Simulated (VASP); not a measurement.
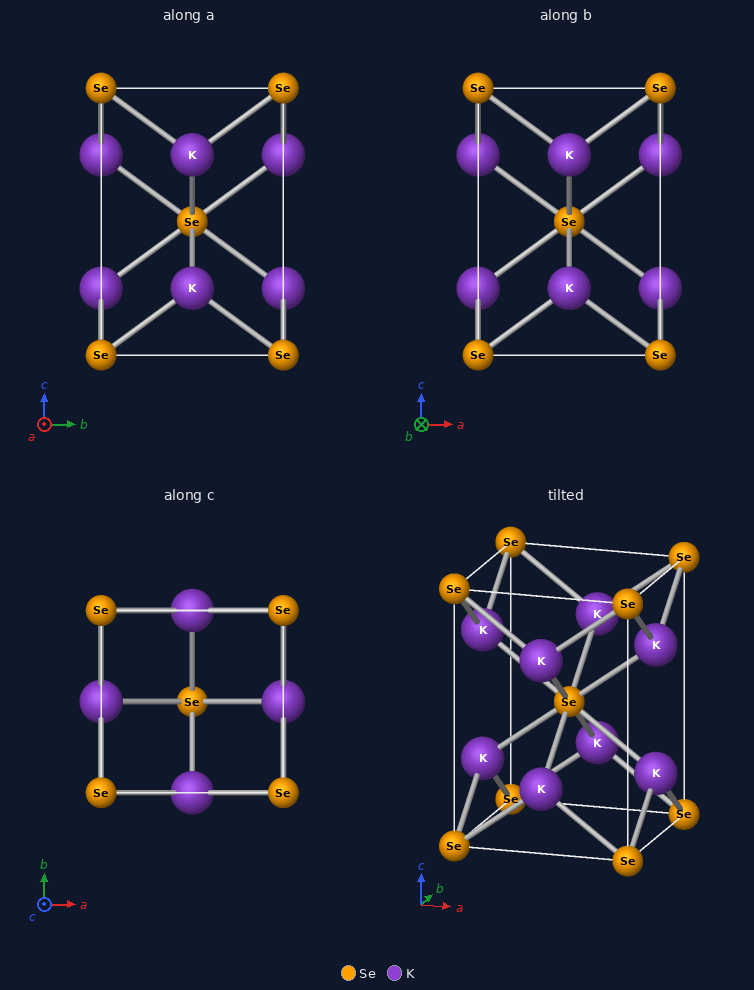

An orthographic ball-and-stick view of the structure, along the a axis, along the b axis, along the c axis and slightly off an axis. The edges of the conventional unit cell are marked.

Lattice parameters: a = 5.3227 Å, b = 5.3227 Å, c = 7.7988 Å, α = 90.000°, β = 90.000°, γ = 90.000°.

> Set out the cell and atoms as a CIF with its space group and independent sites.

```cif
data_structure
_symmetry_space_group_name_H-M 'I 4/m m m'
_symmetry_Int_Tables_number 139
_cell_length_a 5.3227
_cell_length_b 5.3227
_cell_length_c 7.7988
_cell_angle_alpha 90.000
_cell_angle_beta 90.000
_cell_angle_gamma 90.000
_cell_volume 220.94
loop_
_atom_site_label
_atom_site_type_symbol
_atom_site_symmetry_multiplicity
_atom_site_Wyckoff_symbol
_atom_site_fract_x
_atom_site_fract_y
_atom_site_fract_z
_atom_site_occupancy
Se1 Se 2 a 0.0000 0.0000 0.0000 1
K1 K 4 d 0.0000 0.5000 0.2500 1
```

The initial geometry was a structure type filled with these elements by a generator (whether the compound takes this form wasn't checked). The cell was then strained or its atoms displaced on purpose. It went into a calculation with VASP.

The r2SCAN single point behind this (3 atoms in its input) took 3.5 min (wall time) on one MPI rank of Intel Xeon Platinum 8488C. Command: `mpirun -np 1 vasp_std`. The host was shared, so the time is rough.
